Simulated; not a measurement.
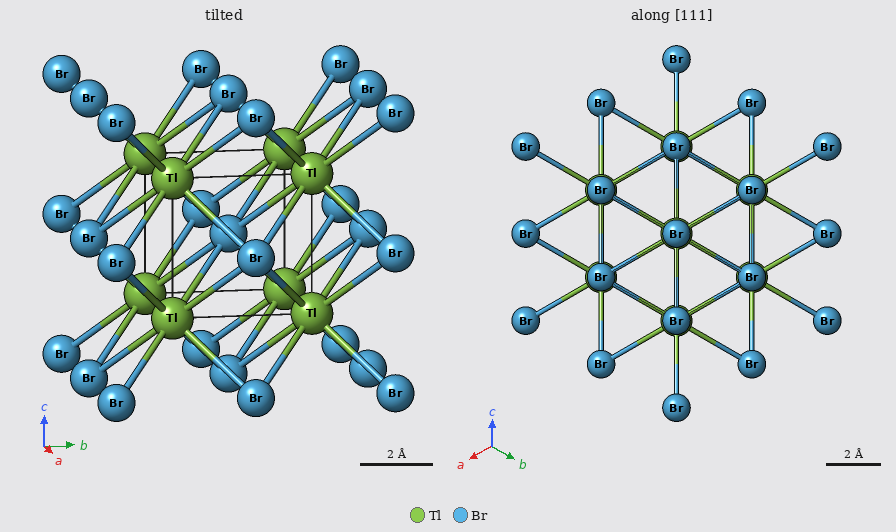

Figure: ball-and-stick view slightly off an axis and along [111]. The edges of the conventional unit cell are marked. A few atoms beyond the faces are included. Cell: a = 3.972 Å, b = 3.972 Å, c = 3.972 Å, α = 90.00°, β = 90.00°, γ = 90.00°.

Explain the picture.

The compound is TlBr. It belongs to space group Pm-3m (No. 221) and has a primitive cubic lattice. This arrangement goes by the name caesium chloride (CsCl, B2) type. Content of the cell: 1 Tl, 1 Br (Z = 1). Neighbours within bonding distance: Tl 8 and Br 8.

Its origin is a structure type known for this compound. The cell was then set to another volume. It was the input of a calculation with the program.

The PBEsol single point behind this (2 atoms in its input) took 0.57 s on 8 threads of Intel Xeon Platinum 8259CL (Skylake/Cascade Lake), with a peak memory of 0.43 GiB. The host was shared with other jobs. The program was a development build.
